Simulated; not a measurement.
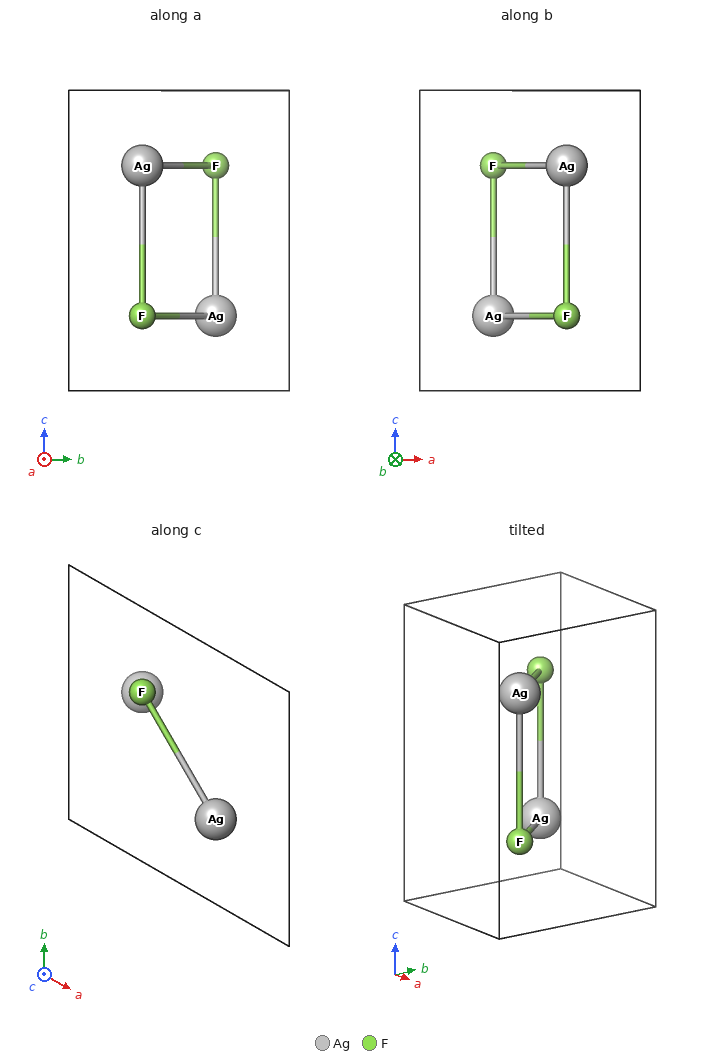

The image is a ball-and-stick drawing of a crystal, viewed along the a axis, along the b axis, along the c axis and slightly off an axis. Thin lines show the conventional unit cell, with boundary atoms drawn in all their periodic places.

Lattice parameters: a = 4.005 Å, b = 4.005 Å, c = 4.732 Å, α = 90.00°, β = 90.00°, γ = 120.00°. Put a along x and b in the xy plane.

Write down what is shown as a POSCAR file.

Answer.
```
Ag F
1.0
     4.005    0.000    0.000
    -2.003    3.469    0.000
     0.000    0.000    4.732
Ag F
2 2
Direct
  0.3333 0.6667 0.2500
  0.6667 0.3333 0.7500
  0.6667 0.3333 0.2500
  0.3333 0.6667 0.7500
```

Provenance: a structure type filled with these elements by a generator (whether the compound takes this form wasn't checked). It is drawn as it came out of a relaxation with DFT, LDA, plane waves, PAW.

Time and hardware: the LDA relaxation behind this (4 atoms in its input) took 15 s of wall time on 2 threads (processor not recorded). The program was a development build.
